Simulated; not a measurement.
Input file:

```
crystal:
  lattice:
    - [-2.7255775078, 3.1343346437, 1.3335988285]
    - [3.1343346437, -2.7255775078, 1.3335988285]
    - [1.9074489438, 1.9074489438, -0.5849593854]
  atoms:
    - { symbol: Rh, position: [0.0101255877, 0.9898744123, 0.0] }
    - { symbol: Rh, position: [0.7398744123, 0.2601255877, 0.5] }
hamiltonian:
  xc: lda
  pseudopotentials:
    kind: paw
    paw:
      Rh: "pseudopotentials/Rh.paw"
basis:
  ecutwfc: 420
  fft_grid_basis: typed
kpoints:
  mp_grid: { grid: [14, 14, 13], shift: [0, 0, 0] }
magnetization:
  spin_polarized: false
scf:
  occupations: { method: fermi_dirac, width: 0.1 }
  lower_state_search: "off"
output:
  stress: true
  write_density: true
  write_potential: true
  elf: true
  volumetric_format: npy
```

Below, planes, directions and counts refer to the conventional cell (a = 2.73 Å, b = 8.29 Å, c = 2.76 Å, α = 90.00°, β = 89.99°, γ = 90.00°).

Space group Cmcm (the run itself found C2/c); set up as Rh, beta-Sn type; a generated structure, not necessarily the stable one; changed on purpose from its base cell (volume × 1.12); computed pressure about −24 GPa in this cell; computed without spin polarisation.

Level of theory: DFT, LDA (PW92), plane waves (420 eV) with PAW, scalar-relativistic.

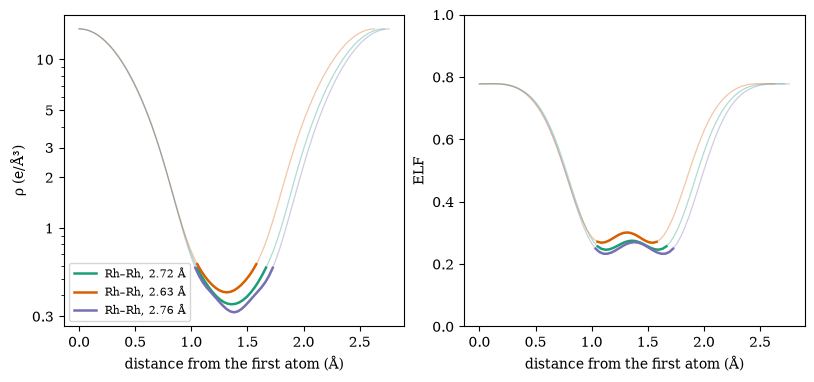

Rh. Valence pseudo-density and ELF along straight lines between neighbouring atoms. Thin, pale parts lie inside the atomic spheres.

Core electrons are frozen (PAW), and the valence fields are smoothed inside the atomic spheres.

Q: What can be read from the curves?

A: Rh–Rh (2.72 Å): ρ at the midpoint is about 0.35 e/Å³; the ELF is about 0.30 at the midpoint: no localised pair shows between them.
Rh–Rh (2.63 Å): ρ at the midpoint is about 0.42 e/Å³; the ELF is about 0.30 at the midpoint.
Rh–Rh (2.76 Å): ρ at the midpoint is about 0.32 e/Å³; the ELF is about 0.25 at the midpoint; no shared electron pair shows on this line.

Timing: the run behind this (2 atoms in its input) needed 12 s (wall time) on 2 threads (processor not recorded). The program was a development build.
